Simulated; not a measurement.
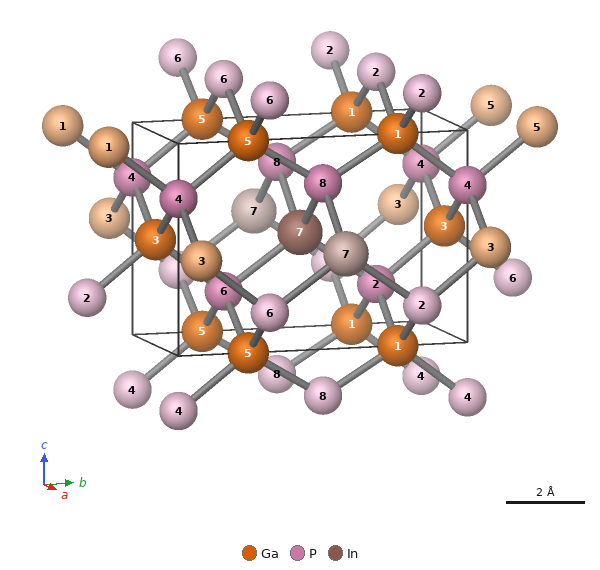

*The input geometry (ball-and-stick view of the cell of the calculation, seen slightly off an axis; neighbours outside the cell are drawn fainter; atoms are numbered from 1 in the order of the input). An atom can appear more than once, as a periodic image.*

# Band-structure calculation of InGa3P4

System: InGa3P4 (Pmm2, 8 atoms in the cell).
Method: DFT, PBE with spin-orbit coupling, plane waves, PAW.

The structure was built on a prototype by a generator; it need not be a known phase. The geometry comes from this level: r2SCAN. Figures and captions count atoms from 1; the log counts them from 0 in places.

**Output**
```
scf.n_extra_bands = 12 over 72 filled bands (N_el = 72.0): the run solves 84 bands
Engine: dft, x86_64-unknown-linux-gnu
Pseudopotentials: kind: paw_fr
Pseudopotential: Ga, paw_fr, valence charge 13, recommended cutoff 420 eV (normal), Ga.paw#standard-fr
Pseudopotential: P, paw_fr, valence charge 5, recommended cutoff 420 eV (normal), P.paw#standard-fr
Pseudopotential: In, paw_fr, valence charge 13, recommended cutoff 420 eV (normal), In.paw#standard-fr
Functional definition: PBE
  parameter kappa = 0.804
  parameter beta = 0.06672455060314922
  exchange = pbe_x(kappa = kappa, mu = beta*pi^2/3)
  correlation = pbe_c(beta = beta)
non-collinear run that drives no moment, with spin-orbit: no starting moment large enough to seed its density (crystal.atoms[].spin), no starting occupations that ask for one, no magnetisation constraint and no magnetic field, so the semilocal B_xc is pinned to zero
Crystal: 8 atoms, lattice volume = 172.249 Å³
Basis set: ecut = 420 eV, 3401 PW (Γ), exchange–correlation on 54×108×80 points (8 copies of the dense FFT grid, shifted against one another)
Bands: 84, of which v1, the nominal top of the filled ones, is band 72 counted from 1 (71 counted from 0)
Symmetry: 4 space group operations + 4 with time reversal
Magnetic group: BNS 25.58 (UNI 156), of the structure as read, at distance tolerance 5.6e-5 Å
k-points: 48 of 144 (time reversal used)
Projection manifold: j_resolved (fully-relativistic pseudo-atomic orbitals)
Non-local potential: Ga, projectors of the file, l = 0: 2, l = 1: 4, l = 2: 6, l = 3: 2
Non-local potential: P, projectors of the file, l = 0: 2, l = 1: 4, l = 2: 4
Non-local potential: In, projectors of the file, l = 0: 2, l = 1: 4, l = 2: 4, l = 3: 4
PAW form: soft (Blöchl's): semilocal exchange-correlation on the pseudo side does not see the compensation charge
PAW one-centre angular grid: Ga, 590 points (default); XC on 64 Gauss nodes
PAW one-centre angular grid: P, 110 points (default); XC on 64 Gauss nodes
PAW one-centre angular grid: In, 590 points (default); XC on 64 Gauss nodes
Initial density: superposition of atomic densities (chi_scale 0.1, normalization cell, long waves kept (reshape's long-wave potential 0.03 eV rms))
Initial wavefunctions: pseudopotential atomic-orbital guess
Functional: x = pbe(κ = 0.804, μ = 0.2195149727645171), c = pbe(β = 0.06672455060314922)
SCF iter   1: F=—  HF=-19975.380924 eV  |F-HF|=—  |Δ(HF+E_count)|=         —  Δρ=4.02e-2  dr2=2.90e0  dr2_m=0.00e0 (ungated)  ethr=3.10e-3  |M|=0.00e0 ∫|m|=0.00e0 μB  |m|>n=0.0e0 m-floor=0.0e0 τ_xc=0.0e0  β_m=0.30  ⟨swp⟩=7.8  Hψ=20200  notcnv=0
preconditioner: auto → Resta (q_TF=auto, 2.359 Å⁻¹)  ε∞=4.3  [insulator: Δε(μ)=1.491 eV  Ē_g=13.143 eV  σ=0.020 eV  W_gap=1.00  n_scr=38 (ndim 8)  ℏωp=24.0 eV  f_vac=0.000  D(μ)=0.00/eV (n_scr^D=0)  ε∞_Penn≈4.3]
spin=Noncollinear: Resta preconditioning applied to the charge; magnetization (m_x, m_y, m_z) channels mix plain (no charge-response kernel on spin).
SCF iter   2: F=—  HF=-19974.967060 eV  |F-HF|=—  |Δ(HF+E_count)|=   4.14e-1  Δρ=2.93e-2  dr2=1.43e0  dr2_m=0.00e0 (ungated)  ethr=3.10e-3  |M|=0.00e0 ∫|m|=0.00e0 μB  |m|>n=0.0e0 m-floor=0.0e0 τ_xc=0.0e0  β_m=0.63  ⟨swp⟩=1.3  Hψ=4695  notcnv=0  defer=155
SCF iter   3: F=—  HF=-19974.686106 eV  |F-HF|=—  |Δ(HF+E_count)|=   2.81e-1  Δρ=4.90e-3  dr2=4.53e-2  dr2_m=0.00e0 (ungated)  ethr=1.99e-3  |M|=0.00e0 ∫|m|=0.00e0 μB  |m|>n=0.0e0 m-floor=0.0e0 τ_xc=0.0e0  β_m=0.68  ⟨swp⟩=2.4  Hψ=5580  notcnv=0  defer=246
SCF iter   4: F=—  HF=-19974.689887 eV  |F-HF|=—  |Δ(HF+E_count)|=   3.78e-3  Δρ=2.21e-3  dr2=1.04e-2  dr2_m=0.00e0 (ungated)  ethr=6.29e-5  |M|=0.00e0 ∫|m|=0.00e0 μB  |m|>n=0.0e0 m-floor=0.0e0 τ_xc=0.0e0  β_m=0.63  ⟨swp⟩=3.0  Hψ=7939  notcnv=0  defer=246
SCF iter   5: F=—  HF=-19974.690472 eV  |F-HF|=—  |Δ(HF+E_count)|=   5.85e-4  Δρ=9.27e-4  dr2=1.37e-3  dr2_m=0.00e0 (ungated)  ethr=1.44e-5  |M|=0.00e0 ∫|m|=0.00e0 μB  |m|>n=0.0e0 m-floor=0.0e0 τ_xc=0.0e0  β_m=0.82  ⟨swp⟩=2.0  Hψ=7572  notcnv=0  defer=246
SCF iter   6: F=—  HF=-19974.692378 eV  |F-HF|=—  |Δ(HF+E_count)|=   1.91e-3  Δρ=1.78e-4  dr2=5.94e-5  dr2_m=0.00e0 (ungated)  ethr=1.91e-6  |M|=0.00e0 ∫|m|=0.00e0 μB  |m|>n=0.0e0 m-floor=0.0e0 τ_xc=0.0e0  β_m=0.91  ⟨swp⟩=3.0  Hψ=7586  notcnv=0  defer=246
SCF iter   7: F=—  HF=-19974.692532 eV  |F-HF|=—  |Δ(HF+E_count)|=   1.54e-4  Δρ=4.22e-5  dr2=3.82e-6  dr2_m=0.00e0 (ungated)  ethr=8.25e-8  |M|=0.00e0 ∫|m|=0.00e0 μB  |m|>n=0.0e0 m-floor=0.0e0 τ_xc=0.0e0  β_m=0.87  ⟨swp⟩=2.0  Hψ=7470  notcnv=0  defer=246
SCF iter   8: F=—  HF=-19974.692535 eV  |F-HF|=—  |Δ(HF+E_count)|=   3.27e-6  Δρ=1.48e-5  dr2=3.44e-7  dr2_m=0.00e0 (ungated)  ethr=5.31e-9  |M|=0.00e0 ∫|m|=0.00e0 μB  |m|>n=0.0e0 m-floor=0.0e0 τ_xc=0.0e0  β_m=0.87  ⟨swp⟩=2.9  Hψ=7603  notcnv=0  defer=246
SCF iter   9: F=—  HF=-19974.692536 eV  |F-HF|=—  |Δ(HF+E_count)|=   6.02e-7  Δρ=7.48e-6  dr2=7.24e-8  dr2_m=0.00e0 (ungated)  ethr=1.39e-10  |M|=0.00e0 ∫|m|=0.00e0 μB  |m|>n=0.0e0 m-floor=0.0e0 τ_xc=0.0e0  β_m=0.74  ⟨swp⟩=14.1  Hψ=20282  notcnv=0
SCF iter  10: F=-19974.692536 eV  HF=-19974.692536 eV  |F-HF|=1.40e-8  |Δ(HF+E_count)|=  8.66e-10  Δρ=2.01e-6  dr2=9.22e-9  dr2_m=0.00e0 (ungated)  ethr=1.01e-10  |M|=0.00e0 ∫|m|=0.00e0 μB  |m|>n=0.0e0 m-floor=0.0e0 τ_xc=0.0e0  ⟨swp⟩=4.0  Hψ=14103  notcnv=0
SCF 1 converged in 10 iterations: F = -19974.692536 eV  dr2 = 9.22e-9
  greatest PAW one-centre occupation: 0.994 electrons in one spin orbital (limit 2), on the Ga atom at site 4 (counted from 0), in its partial waves of l = 2
```

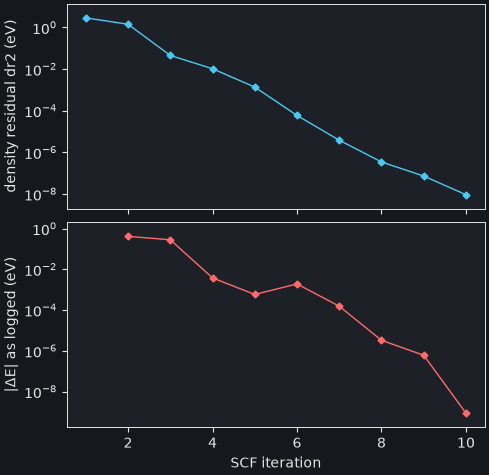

*Convergence of the self-consistent field: density residual dr2 and size of the energy change against the SCF iteration.*

The residual falls at every step.

```
NSCF: frozen V_eff on 8 k-points
SCF converged after 10 iterations
Magnetization: |M| = 0.0000 μB,  M = (+0.0000, +0.0000, +0.0000) μB
Absolute magnetization: 0.0000 μB (∫|m|)
  site 0: m = (+0.0000, +0.0000, +0.0000) μB, |m| = 0.0000 μB  (R = 0.98 Å)
  site 1: m = (+0.0000, +0.0000, +0.0000) μB, |m| = 0.0000 μB  (R = 0.97 Å)
  site 2: m = (+0.0000, +0.0000, +0.0000) μB, |m| = 0.0000 μB  (R = 0.97 Å)
  site 3: m = (+0.0000, +0.0000, +0.0000) μB, |m| = 0.0000 μB  (R = 0.98 Å)
  site 4: m = (+0.0000, +0.0000, +0.0000) μB, |m| = 0.0000 μB  (R = 0.98 Å)
  site 5: m = (+0.0000, +0.0000, +0.0000) μB, |m| = 0.0000 μB  (R = 0.97 Å)
  site 6: m = (+0.0000, +0.0000, +0.0000) μB, |m| = 0.0000 μB  (R = 1.04 Å)
  site 7: m = (+0.0000, +0.0000, +0.0000) μB, |m| = 0.0000 μB  (R = 0.98 Å)
Free energy (F): -19974.692536 eV
Harris-Foulkes:  -19974.692536 eV  (|F-HF|=1.40e-8)
Internal energy: -19974.692536 eV  (E = F + TS)
E sigma→0 (E₀):  -19974.692536 eV
Fermi energy:    7.749669 eV
--- Per-component energies (eV) ---
  E_band       = -228.647127
  E_kinetic    = 871.929834
  E_local      = -8041.808896  (includes V_loc(G=0)·N_el)
  E_nonlocal   = 1778.618643
  E_hartree    = 3624.914756
  E_xc         = -668.606757
  E_vxc        = -516.461113  (∫ρ·V_xc dr)
  E_paw        = -12403.709442  (= ΣΔE_a)
  E_vpaw       = -1570.753599  (= ΣTr[D̂ρ^β])
  E_aug_tail   = -0.000291  (compensation charges beyond the density's cutoff)
  E_ewald      = -5136.030381
  E_smearing   = -0.000000  (= −TS)
  E_closure    = 0.000000  (closes the sum)
  Σ components = -19974.692536   (vs F -19974.692536, Δ=0.00e0)
--- Forces (eV/Å), atoms counted from 1 ---
  atom   1  Ga    -0.00000000     0.00634845    -0.00247712
  atom   2  P      0.00000000    -0.03027657     0.00365515
  atom   3  Ga     0.00000000     0.00000000     0.03187500
  atom   4  P      0.00000000     0.00000000    -0.00762894
  atom   5  Ga    -0.00000000    -0.00634845    -0.00247712
  atom   6  P      0.00000000     0.03027657     0.00365515
  atom   7  In     0.00000000     0.00000000    -0.01564908
  atom   8  P      0.00000000     0.00000000    -0.01095481
  max |Σ_I F_I| component: 1.76e-6 eV/Å
--- Stress (GPa, compression-positive) ---
        2.207860       0.000000       0.000000
        0.000000       2.185745       0.000000
        0.000000       0.000000       2.166940
  P = ⅓ Tr σ = 2.1868 GPa (21.868 kbar)
--- Band table (eV; the first three rows and the last of 48) ---
  k-point 0: bands = ["-7.7894", "-7.7894", "-7.7852", "-7.7852", "-7.7672", "-7.7672", "-7.7574", "-7.7574", "-7.7274", "-7.7274", "-7.7154", "-7.7154", "-7.6027", "-7.6027", "-7.5637", "-7.5637", "-7.3588", "-7.3588", "-7.3441", "-7.3441", "-7.3027", "-7.3027", "-7.2967", "-7.2967", "-7.2849", "-7.2849", "-7.2751", "-7.2751", "-7.2648", "-7.2648", "-7.2472", "-7.2472", "-7.2294", "-7.2294", "-6.8064", "-6.8064", "-6.7048", "-6.7048", "-6.6814", "-6.6814", "-5.1899", "-5.1899", "-3.4180", "-3.4180", "-3.3284", "-3.3284", "-2.3883", "-2.3883", "0.5066", "0.5066", "1.6666", "1.6666", "1.9695", "1.9695", "3.7244", "3.7244", "3.8517", "3.8517", "4.4045", "4.4045", "4.4789", "4.4789", "5.7170", "5.7170", "6.0480", "6.0480", "6.9473", "6.9473", "7.0437", "7.0437", "7.1093", "7.1093", "8.3875", "8.3875", "8.6714", "8.6714", "8.9457", "8.9457", "9.8625", "9.8625", "10.4220", "10.4220", "10.8423", "10.8423"]
  k-point 1: bands = ["-7.7877", "-7.7877", "-7.7838", "-7.7838", "-7.7671", "-7.7671", "-7.7565", "-7.7565", "-7.7298", "-7.7298", "-7.7170", "-7.7170", "-7.6052", "-7.6052", "-7.5644", "-7.5644", "-7.3547", "-7.3547", "-7.3456", "-7.3456", "-7.3037", "-7.3037", "-7.2967", "-7.2967", "-7.2853", "-7.2853", "-7.2758", "-7.2758", "-7.2669", "-7.2669", "-7.2469", "-7.2469", "-7.2291", "-7.2291", "-6.8091", "-6.8091", "-6.7053", "-6.7053", "-6.6809", "-6.6809", "-5.0746", "-5.0746", "-3.3767", "-3.3767", "-3.3019", "-3.3019", "-2.7525", "-2.7525", "0.9755", "0.9755", "1.3142", "1.3142", "1.5728", "1.5728", "4.3119", "4.3119", "4.3386", "4.3386", "4.5174", "4.5174", "4.6400", "4.6400", "5.7313", "5.7313", "6.0403", "6.0403", "6.0931", "6.0931", "6.7292", "6.7292", "6.8368", "6.8368", "8.6363", "8.6363", "9.0493", "9.0493", "9.4023", "9.4023", "9.6760", "9.6760", "10.0947", "10.0947", "10.8267", "10.8267"]
  k-point 2: bands = ["-7.7841", "-7.7841", "-7.7802", "-7.7802", "-7.7670", "-7.7670", "-7.7546", "-7.7546", "-7.7357", "-7.7357", "-7.7202", "-7.7202", "-7.6099", "-7.6099", "-7.5658", "-7.5658", "-7.3498", "-7.3498", "-7.3445", "-7.3445", "-7.3075", "-7.3075", "-7.2958", "-7.2958", "-7.2863", "-7.2863", "-7.2772", "-7.2772", "-7.2710", "-7.2710", "-7.2461", "-7.2461", "-7.2285", "-7.2285", "-6.8143", "-6.8143", "-6.7064", "-6.7064", "-6.6801", "-6.6801", "-4.7397", "-4.7397", "-3.5351", "-3.5351", "-3.2885", "-3.2885", "-3.1523", "-3.1523", "0.8043", "0.8043", "0.9303", "0.9303", "2.1413", "2.1413", "4.7554", "4.7554", "4.8196", "4.8196", "4.8517", "4.8517", "5.3652", "5.3652", "5.4069", "5.4069", "5.7619", "5.7619", "5.8620", "5.8620", "6.1142", "6.1142", "6.4416", "6.4416", "8.7444", "8.7444", "9.0132", "9.0132", "9.2707", "9.2707", "9.6346", "9.6346", "10.2111", "10.2111", "10.4739", "10.4739"]
  k-point 47: bands = ["-7.7971", "-7.7971", "-7.7917", "-7.7917", "-7.7702", "-7.7702", "-7.7482", "-7.7482", "-7.7209", "-7.7209", "-7.7177", "-7.7177", "-7.6024", "-7.6024", "-7.5706", "-7.5706", "-7.3661", "-7.3661", "-7.3498", "-7.3498", "-7.3011", "-7.3011", "-7.2903", "-7.2903", "-7.2867", "-7.2867", "-7.2761", "-7.2761", "-7.2694", "-7.2694", "-7.2389", "-7.2389", "-7.2332", "-7.2332", "-6.8133", "-6.8133", "-6.7157", "-6.7157", "-6.6737", "-6.6737", "-2.9721", "-2.9721", "-2.9690", "-2.9690", "-2.7114", "-2.7114", "-2.6814", "-2.6814", "0.5432", "0.5432", "0.6563", "0.6563", "0.9002", "0.9002", "1.4029", "1.4029", "3.8377", "3.8377", "3.8563", "3.8563", "4.0388", "4.0388", "4.1626", "4.1626", "5.1382", "5.1382", "5.1780", "5.1780", "5.2306", "5.2306", "5.2556", "5.2556", "10.2476", "10.2476", "10.2490", "10.2490", "10.3436", "10.3436", "10.5130", "10.5130", "11.1753", "11.1753", "11.2194", "11.2194"]
```

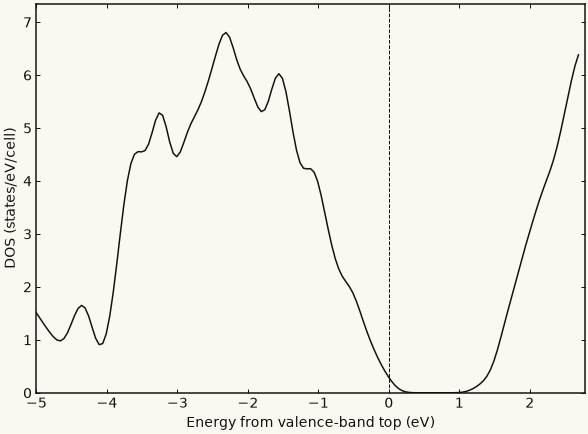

*Density of states (the curve is built from the levels of the k mesh with Gaussians 0.3 eV wide, which also blur the band edges), with energies from the valence-band top.*

There is a gap of 1.28 eV on the k-point mesh. The curves stop near 2.1 eV above the Fermi level, where the computed bands end. Small ripples come from the finite k-point mesh.

This output came from the following input.

**The input**
```yaml
crystal:
  lattice:
    - [3.9271043277, 0.0, 0.0]
    - [0.0, 7.8740410572, 0.0]
    - [0.0, 0.0, 5.5704000966]
  atoms:
    - { symbol: Ga, position: [0.0, 0.7585191801, -0.0002179709] }
    - { symbol: P, position: [0.5, 0.7636839488, 0.2396758093] }
    - { symbol: Ga, position: [0.5, 0.0, 0.4981748649] }
    - { symbol: P, position: [0.0, 0.0, 0.7412564338] }
    - { symbol: Ga, position: [0.0, 0.2414808199, -0.0002179709] }
    - { symbol: P, position: [0.5, 0.2363160512, 0.2396758093] }
    - { symbol: In, position: [0.5, 0.5, 0.4999151624] }
    - { symbol: P, position: [0.0, 0.5, 0.781737862] }
kpoints:
  mp_grid: { grid: [6, 4, 6] }
  band_path:
    path:
      - [0.0, 0.0, 0.0]
      - [0.5, 0.0, 0.0]
      - [0.5, 0.5, 0.0]
      - [0.0, 0.5, 0.0]
      - [0.0, 0.0, 0.5]
      - [0.5, 0.0, 0.5]
      - [0.5, 0.5, 0.5]
      - [0.0, 0.5, 0.5]
    npoints: 1
hamiltonian:
  xc: pbe
scf:
  occupations: { method: fermi_dirac, width: 0.02 }
  n_extra_bands: 12
magnetization:
  noncollinear: true
  spin_orbit: true
output:
  forces: true
  stress: true
  eigenvalues: true
```

Command:
```bash
dft run input.yaml --threads 4 --pin off --max-ram 6451MiB --backend cpu --events-out ev --progress --plain --runs-dir out
```

**Results in brief**

```tsv
quantity	value
outcome	converged
space group (tolerance 0.01 Å)	Pmm2 (25)
electrons treated	72
free energy	−19974.6925 eV
Fermi energy	7.750 eV
gap on the k-point mesh	1.28 eV
net moment of the cell	0.00 μB
integrated absolute moment	0.00 μB
pressure	2.19 GPa
largest force (length of the vector)	0.032 eV/Å
hardware	4 threads of Intel Xeon (Sapphire Rapids), 64 GiB of memory available, shared host
wall time	64 s (CPU time 4.1 min)
peak memory	2.2 GiB
```
